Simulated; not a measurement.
```cif
data_structure
_symmetry_space_group_name_H-M 'P 1'
_symmetry_Int_Tables_number 1
_cell_length_a 4.0260
_cell_length_b 4.0260
_cell_length_c 39.7220
_cell_angle_alpha 90.000
_cell_angle_beta 90.000
_cell_angle_gamma 120.000
_cell_volume 557.58
loop_
_atom_site_label
_atom_site_type_symbol
_atom_site_fract_x
_atom_site_fract_y
_atom_site_fract_z
_atom_site_occupancy
Te1 Te 0.66667 0.33333 0.22713 1
Pt1 Pt 0.00000 0.00000 0.26243 1
Te2 Te 0.33333 0.66667 0.29642 1
Te3 Te 0.66667 0.33333 0.35715 1
Pt2 Pt 0.00000 0.00000 0.39113 1
Te4 Te 0.33333 0.66667 0.42643 1
```

All numbers below come from DFT PBE+D3(BJ), scalar-relativistic, plane waves, PAW.

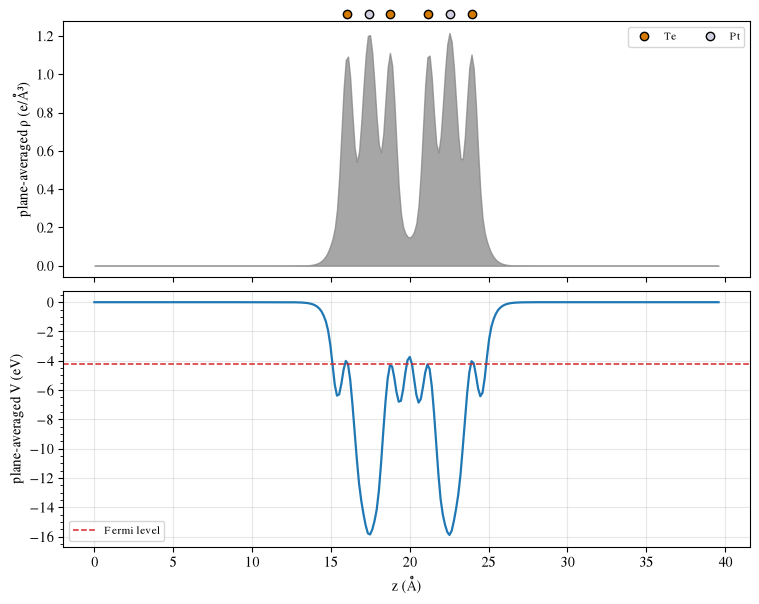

Te₂Pt. Plane average of the electrostatic potential (local pseudopotential plus Hartree) felt by an electron and of the valence electron density across the slab. Circles mark the heights of the atoms.

**Read off the work function of this surface.**

The potential is flat in the vacuum, 4.22 eV above the Fermi level; this is the work function, the same on both faces.

**How thick is the slab, and how wide the vacuum?**

The outermost nuclei are 7.9 Å apart, in 6 atomic planes; the rest of the cell's height, 31.8 Å, is vacuum.

Timing: the PBE+D3(BJ) relaxation behind this (6 atoms in its input) took 36 s (wall time) on 8 threads of Arm Neoverse V1, with a peak memory of 2 GiB. Command: `dft run input.yaml --threads 8 --pin off --max-ram 24576MiB --backend cpu --events-out ev --progress --plain --runs-dir out`. The host was shared, so the time is rough. The program was a development build.
